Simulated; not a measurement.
System: MgCdTe$_{2}$ (ordered alloy on zincblende lattice), space group P-4m2, 4 atoms in the cell, relaxed with r2SCAN.

```cif
data_structure
_symmetry_space_group_name_H-M 'P 1'
_symmetry_Int_Tables_number 1
_cell_length_a 4.6129
_cell_length_b 4.6129
_cell_length_c 6.4858
_cell_angle_alpha 90.000
_cell_angle_beta 90.000
_cell_angle_gamma 90.000
_cell_volume 138.01
loop_
_atom_site_label
_atom_site_type_symbol
_atom_site_fract_x
_atom_site_fract_y
_atom_site_fract_z
_atom_site_occupancy
Mg1 Mg 0.00000 0.00000 0.00000 1
Te1 Te 0.00000 0.50000 0.24430 1
Cd1 Cd 0.50000 0.50000 0.50000 1
Te2 Te 0.50000 0.00000 0.75570 1
```

Level of theory: PBE, built-in PAW set, no spin polarisation, no spin-orbit coupling, 6×6×4 k mesh, 420 eV cutoff.

What will the density of states look like?

There is a gap; over the k points computed it is 1.46 eV (direct to within 0.02 eV). Within the window shown, the tallest peak of the filled states lies 7.7 eV under the valence-band top, at about 15 states per eV and cell.

Spin-orbit coupling is left out, which matters for Te. LDA, GGA and most meta-GGA functionals understate gaps. The cell was built by a generator and needn't be a form met in nature.

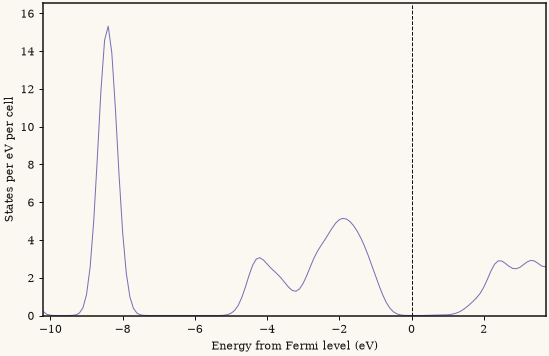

Density of states. Energies are counted from the Fermi level. The DOS curve is built from the levels of the k mesh with Gaussians 0.55 eV wide, which also blur the band edges; ripples of that width can come from the mesh.

The PBE band structure behind this (4 atoms in its input) needed 7.6 s (wall time) on 2 threads (processor not recorded). Launch command: `dft run input.yaml --threads 2 --pin off --max-ram 2211MiB --backend cpu --events-out ev --progress --plain --runs-dir out`. The program was a development build.
